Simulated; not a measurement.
A series of calculations on Al32N31

## 1. Relaxation

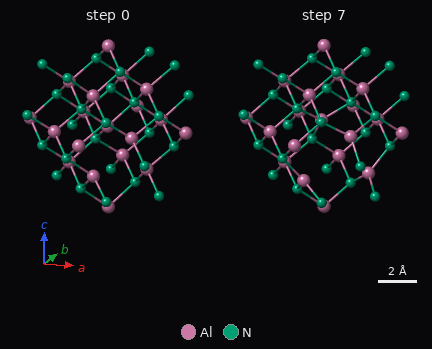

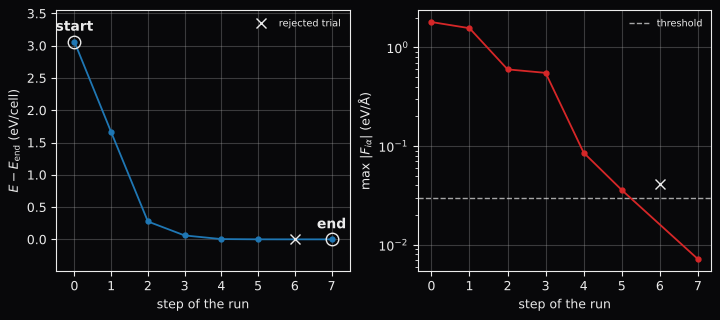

First and last geometry of a relaxation of a defect cell of composition Al32N31 (cell charge +3), with the history of the run. Style: ball-and-stick. Shown: the atoms within 5.0 Å of the atom that moves most (axes of the cell of the calculation (origin shifted)), slightly off an axis.

All numbers below come from DFT, PBEsol, PAW, plane waves. Settings: plane-wave cutoff 420 eV; k-point mesh 1 × 1 × 1; mesh shifted by (0.25, 0.25, 0.25); no spin polarisation; atoms relaxed in a fixed cell; force threshold 0.03 eV/Å; at most 80 steps.

Did the run converge, and what did it change?

Answer. It converged. The energy falls by 3.061 eV per cell of the calculation in 6 accepted moves (7 points after the start). Largest force component: 1.8 eV/Å at the start, 0.0072 eV/Å at the end. The line search rejected the trial step at point 6 of the run, counted from 0. The largest moves, 0.42 Å, are those of Al atoms. Largest moves by element: Al 0.42 Å, N 0.06 Å. The cell doesn't change. Among the contacts that change: Al–N 1.940 → 1.817 Å, Al–N 1.913 → 1.816 Å, Al–N 1.894 → 1.820 Å, Al–N 1.958 → 1.888 Å. Among the angles between lasting bonds that change: Al–N–Al 110.7° → 97.3°, Al–N–Al 110.3° → 97.4°, N–Al–N 107.4° → 118.3°.

```json
{"step": "0", "E − E(0), meV/atom": "0.00", "largest force component, eV/Å": "1.8040", "note": ""}
{"step": "1", "E − E(0), meV/atom": "-22.20", "largest force component, eV/Å": "1.5630", "note": ""}
{"step": "2", "E − E(0), meV/atom": "-44.20", "largest force component, eV/Å": "0.5984", "note": ""}
{"step": "3", "E − E(0), meV/atom": "-47.63", "largest force component, eV/Å": "0.5516", "note": ""}
{"step": "4", "E − E(0), meV/atom": "-48.52", "largest force component, eV/Å": "0.0857", "note": ""}
{"step": "5", "E − E(0), meV/atom": "-48.58", "largest force component, eV/Å": "0.0359", "note": ""}
{"step": "6", "E − E(0), meV/atom": "-48.57", "largest force component, eV/Å": "0.0411", "note": "rejected"}
{"step": "7", "E − E(0), meV/atom": "-48.59", "largest force component, eV/Å": "0.0072", "note": ""}
```

Limits of the set-up: the cell is charged, on a uniform background, and energies carry no finite-size correction.

## 2. Relaxation

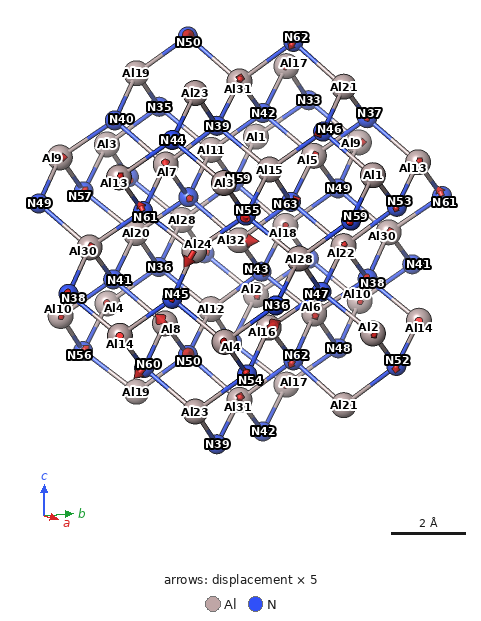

This is a relaxation of a defect cell of composition Al₃₂N₃₁. The starting structure is drawn; red arrows show the displacements, 5 times their true length.

The picture is a ball-and-stick view of the atoms within 5.8 Å of the atom that moves most (axes of the cell of the calculation), seen slightly off an axis.

Method: DFT, PBEsol, PAW, plane waves. Settings: plane-wave cutoff 420 eV; k-point mesh 1 × 1 × 1; mesh shifted by (0.25, 0.25, 0.25); collinear spin; atoms relaxed in a fixed cell; force threshold 0.03 eV/Å; at most 80 steps.

> Which element moves most?

Aluminium: up to 0.12 Å, against 0.08 Å for nitrogen.

> What happened in the run?

Over 9 geometry steps the energy falls by 0.947 eV per cell of the calculation. Largest force component: 1.3 eV/Å at the start, 0.021 eV/Å at the end. An Al atom moves most: 0.12 Å along [2 3 0]. Largest moves by element: Al 0.12 Å, N 0.08 Å. The lattice vectors keep their values. Some distances before and after: Al–N 1.979 → 1.897 Å, Al–N 1.817 → 1.890 Å, Al–N 1.955 → 1.888 Å, Al–N 1.841 → 1.904 Å. Bond angles that change, for instance: Al–N–Al 111.9° → 105.8°, N–Al–N 107.4° → 112.6°, N–Al–N 112.1° → 106.9°.

## 3. Defect

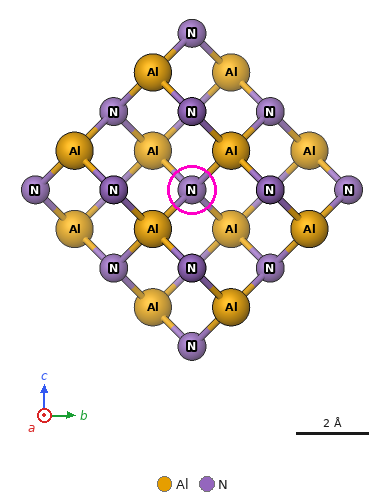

Perfect AlN. A ball-and-stick model of the atoms within 4.6 Å of one point, in a slice 5.0 Å thick across the line of sight, seen along the a axis.

The calculation used DFT, PBEsol, PAW, plane waves. Set-up: plane-wave cutoff 420 eV; k-point mesh 1 × 1 × 1; mesh shifted by (0.25, 0.25, 0.25); no spin polarisation. Fermi-Dirac smearing of 0.01 eV. A uniform background neutralises the charged cell. The axes drawn are those of the host's conventional cell.

A nitrogen atom is taken out (a vacancy) at the ringed place, in charge state +3. The supercell has 64 sites, and the atoms are relaxed at the host's cell.

Question: How do the neighbours respond?

Answer: Around the empty N site the host had 4 Al at 1.90 Å; after relaxation the nearest atoms are 4 Al at 2.28 to 2.30 Å. Of the host's atoms, an aluminium atom moves furthest from its site, by 0.40 Å.

The relaxed defect, seen from the same direction:

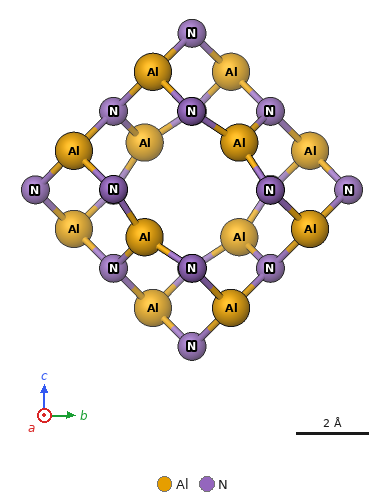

Limits of the set-up: the cell is charged, on a uniform background, and energies carry no finite-size correction.

## 4. Defect

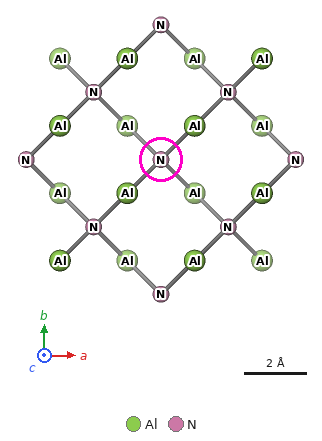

Perfect AlN. Style: ball-and-stick. Shown: the atoms within 5.4 Å of one point, in a slice 4.2 Å thick across the line of sight, along the c axis.

Method: DFT, PBEsol, PAW, plane waves. Set-up: plane-wave cutoff 420 eV; k-point mesh 1 × 1 × 1; mesh shifted by (0.25, 0.25, 0.25); collinear spin. Fermi-Dirac smearing of 0.01 eV. The axes drawn are those of the host's conventional cell.

A nitrogen atom is taken out (a vacancy) at the ringed place, in charge state 0. The supercell has 64 sites, and the atoms are relaxed at the host's cell.

Q: Predict the relaxed surroundings of the defect.

A: Around the empty N site the host had 4 Al at 1.90 Å; after relaxation the nearest atoms are 4 Al at 1.86 to 1.90 Å. Of the host's atoms, an aluminium atom moves furthest from its site, by 0.10 Å. The cell's net moment is 1.00 μB.

The relaxed defect, seen from the same direction:

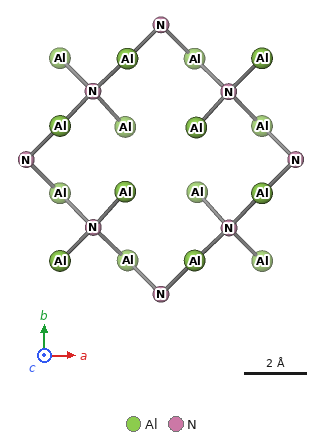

Timing: of two timed runs behind this (PBEsol relaxation; inputs of 63 atoms), the shorter took 5.2 s of wall time and the longer 1.7 min, on 7 to 8 threads of Arm Neoverse V2, plus one NVIDIA GB200 GPU for one of the runs. Launch command of the longer: `dft run in.yaml --threads 7 --pin off --max-ram 13300MiB --runs-dir r --events-out ev --progress --plain`. The machines were shared with other jobs. The program was a development build.
